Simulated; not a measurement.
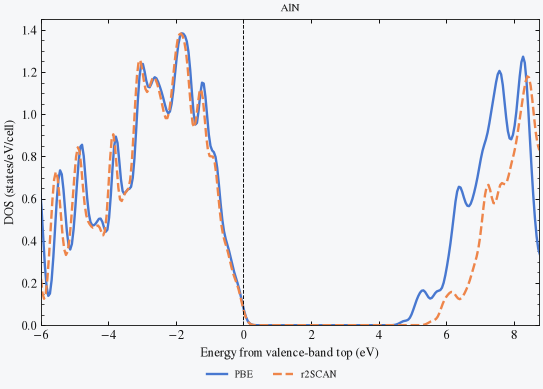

Total densities of states of AlN, space group R-3m, 2 atoms in the cell, rocksalt type, epitaxial (111) strain −1.0%, by two methods on the same cell. The curves are built from the levels of the k mesh with Gaussians 0.3 eV wide, which also blur the band edges. Each is counted from its own valence-band top.

How do the methods compare?

PBE gives a gap of 4.76 eV and r2SCAN gives a gap of 5.60 eV.

Settings. PBE: DFT, PBE, plane waves, PAW, no spin polarisation, 10×10×10 k mesh, 420 eV cutoff, Fermi-Dirac smearing of 0.02 eV. r2SCAN: DFT, r2SCAN, plane waves, PAW, no spin polarisation, 10×10×10 k mesh, 500 eV cutoff.

Of two timed runs behind this (inputs of 2 atoms), the shorter took 0.78 s of wall time and the longer 1.6 s, on 2 threads of AMD EPYC 7R13 (Zen 3). The hosts were shared with other jobs. The program was a development build.
